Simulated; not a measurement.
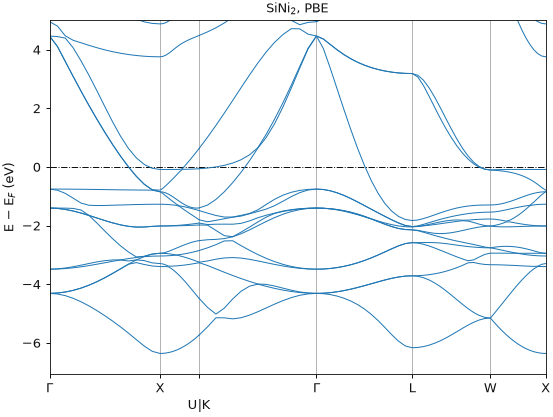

Write a caption that states what the plot shows.

Band structure of SiNi2, space group Fm-3m (No. 225), 3 atoms in the cell. Level of theory: DFT PBE, scalar-relativistic, plane waves, PAW, no spin polarisation, 16×16×16 k mesh, 420 eV cutoff, Gaussian smearing of 0.1 eV. Energies are counted from the Fermi level.

A metal: 3 bands cross the Fermi level along this path. At X the nearest levels lie 0.09 eV below and 3.76 eV above the Fermi level.

The run has no spin polarisation, so a magnetic state may lie lower. The structure is an invented one, so it need not be a known or stable phase.

Run time: the PBE single point behind this (3 atoms in its input) took 26 s of wall time on one thread of AMD EPYC 9R45 (Zen 5), with a peak memory of 0.47 GiB. The host was shared with other jobs. The program was a development build.
